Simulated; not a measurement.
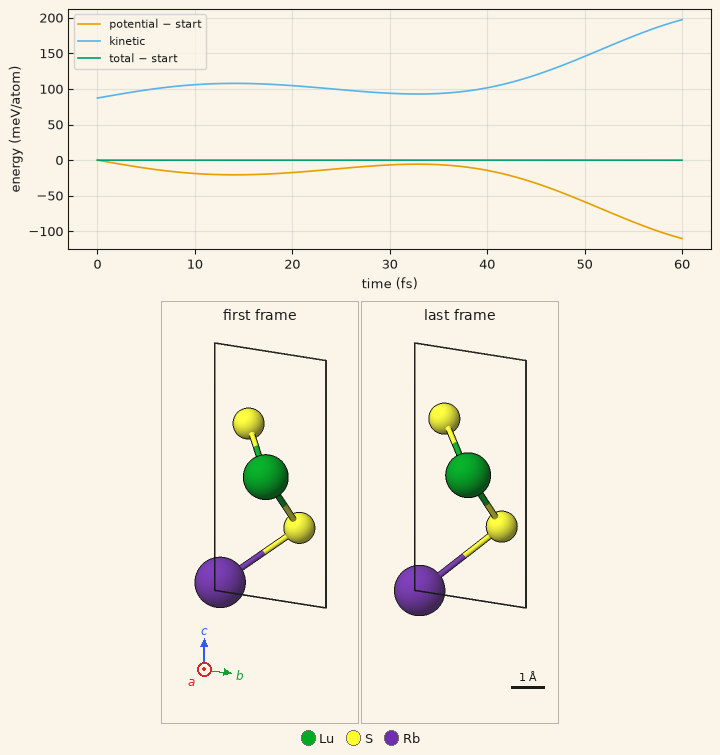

Molecular dynamics of a 4-atom cell of RbLuS2, 60 fs long. Style: ball-and-stick. Shown: the reduced simulation cell, along the a axis. Bonds to atoms that aren't drawn are left out. Lengths and directions refer to the drawn axes.

Computed with DFT, PAW plane waves, PBE. Set-up: plane-wave cutoff 420 eV; k-point mesh 4 × 4 × 2; Gaussian smearing 0.1 eV; constant energy (NVE); velocities drawn for 900 K; time step 1 fs.

**How well is the energy conserved, and can the run be trusted?**

The total energy stays between −0.031 and 0.026 meV per atom of its start. A straight-line fit has a slope that amounts to +0.014 meV per atom over 60 fs (under 0.1 % of the mean kinetic energy), and the ripple about it is under 0.1 % of the kinetic energy's fluctuation. With a drift under 2 % and a ripple under 7 %, the integration is accurate. Over the second half the temperature averages 1344 K (spread ±365 K). The starting point lies high in potential energy, and that energy turns into motion. The potential energy is still drifting at the end, so the run hasn't reached equilibrium. The potential energy in the second half lies on average 43.0 meV per atom below the first frame.

Cost: 81 s on 2 threads of Arm Neoverse V2, with other jobs on the host, peak memory 0.38 GiB.
